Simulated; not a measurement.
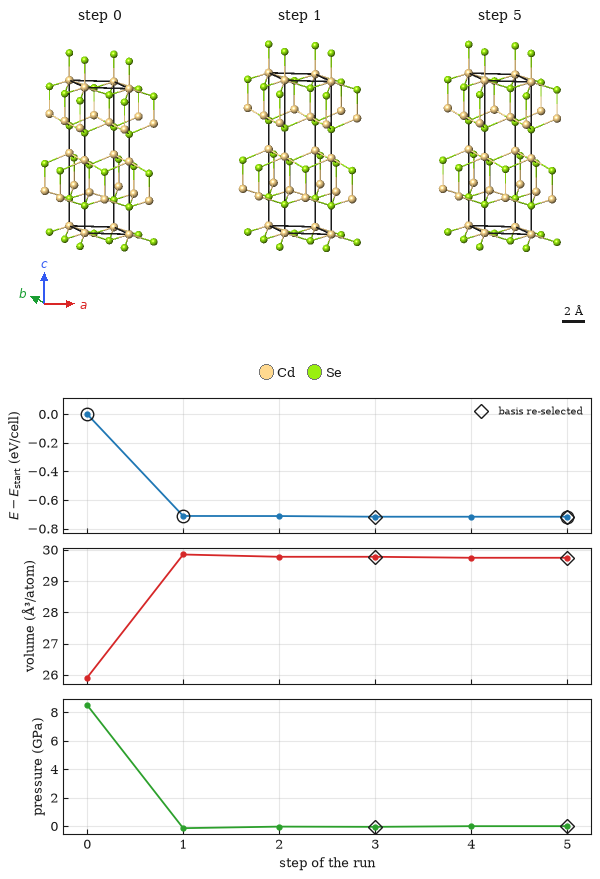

Frames of a relaxation of crystalline CdSe (built on the 4H polytype type), marked on the history of the run. A ball-and-stick model of the cell of the calculation, seen slightly off an axis.

Theory: DFT, PBE, plane waves, PAW. Settings: plane-wave cutoff 420 eV; k-point mesh 6 × 6 × 2; occupations fermi dirac; smearing width 0.02 eV; no spin polarisation; cell and atoms relaxed; force threshold 0.005 eV/Å.

Describe the path.

Over 3 accepted moves (5 points after the start) the energy falls by 0.716 eV per cell of the calculation. The largest force component goes from 0.024 to 0.00087 eV/Å. The pressure goes from 8.51 to 0.00 GPa. At 2 points the geometry stayed and the basis and grid were re-selected for the new cell (energy shift of 4.7 meV per cell of the calculation at most each time). The atoms keep their places relative to the cell (all moves are under 0.005 Å). The drawn cell changes as follows: a = b 4.185 → 4.383 Å (+4.7 %), c 13.667 → 14.305 Å (+4.7 %); the volume changes by +14.8 %. Among the contacts that change: Cd–Se 2.563 → 2.686 Å. The space group stays P6_3mc (No. 186). Energy changes below include the shifts from bases selected anew. From step 0 to 1: volume +15.2 %, energy −0.711 eV per cell of the calculation. From step 1 to 5: volume −0.4 %, energy −5.2 meV per cell of the calculation.

```json
{"step": "0", "E − E(0), meV/atom": "0.00", "largest force component, eV/Å": "0.0243", "pressure, GPa": "8.51", "volume, Å³/atom": "25.909", "note": ""}
{"step": "1", "E − E(0), meV/atom": "-88.87", "largest force component, eV/Å": "0.0133", "pressure, GPa": "-0.14", "volume, Å³/atom": "29.850", "note": ""}
{"step": "2", "E − E(0), meV/atom": "-88.93", "largest force component, eV/Å": "0.0041", "pressure, GPa": "-0.03", "volume, Å³/atom": "29.777", "note": ""}
{"step": "3", "E − E(0), meV/atom": "-89.51", "largest force component, eV/Å": "0.0041", "pressure, GPa": "-0.05", "volume, Å³/atom": "29.777", "note": "same geometry, new basis"}
{"step": "4", "E − E(0), meV/atom": "-89.52", "largest force component, eV/Å": "0.0009", "pressure, GPa": "0.00", "volume, Å³/atom": "29.745", "note": ""}
{"step": "5", "E − E(0), meV/atom": "-89.52", "largest force component, eV/Å": "0.0009", "pressure, GPa": "0.00", "volume, Å³/atom": "29.745", "note": "same geometry, new basis"}
```

Time and hardware: the PBE relaxation behind this (8 atoms in its input) took 36 s on 4 threads of Intel Xeon at 2.7 GHz, with a peak memory of 0.85 GiB. The command was `dft run input.yaml --threads 4 --pin off --max-ram 7372MiB --backend cpu --events-out ev --progress --plain --runs-dir out`. The host was shared with other jobs. The program was a development build.
